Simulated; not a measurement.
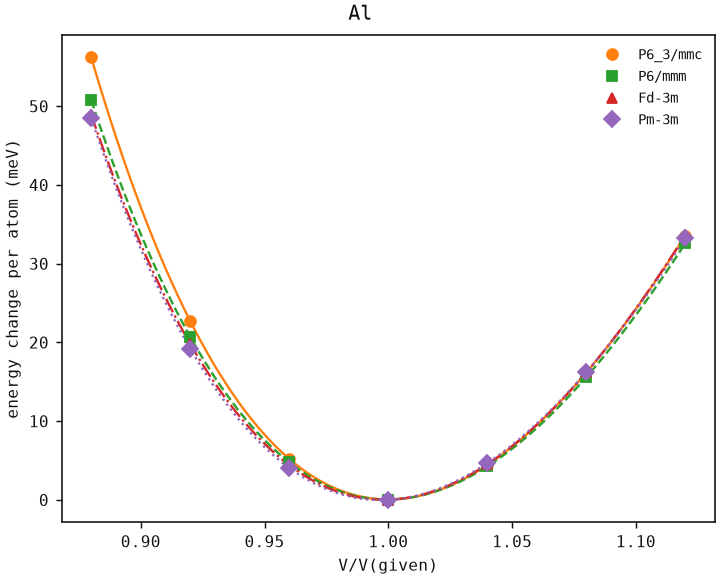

The plot gives the computed energy change per atom against V/V(given), with one curve for each structure, for Al. Each energy curve has its own zero, so the curves don't rank the structures.

Calculation: plane-wave DFT, scalar-relativistic PAW made under PBE with cores redone for the functional, no dispersion; the given relaxed cell is scaled uniformly, energy at zero smearing counts from the unscaled cell, pressure at the given Fermi-Dirac smearing is positive in compression. Level: BLYP, no spin polarisation.

- wave cutoff: 420 eV
- smearing width: 0.1 eV

Settings that differ: P6_3/mmc: k mesh 14×14×4; P6/mmm: k mesh 9×9×12; Fd-3m: k mesh 10×10×10; Pm-3m: k mesh 13×13×13; V(given) differs: P6_3/mmc 17.51 Å³/atom, P6/mmm 18.49 Å³/atom, Fd-3m 29.19 Å³/atom, Pm-3m 21.67 Å³/atom.

> Order the curves by fitted bulk modulus, smallest first.

Fd-3m 30.6, Pm-3m 40.8, P6/mmm 48.3, P6_3/mmc 54.3 GPa.

Run times: 28 timed runs behind this (BLYP equation of state) took 0.55 to 5.6 s of wall time each (median 1 s), on 2 threads of various Arm Neoverse processors (where recorded). Some hosts were shared, and the program was a development build.
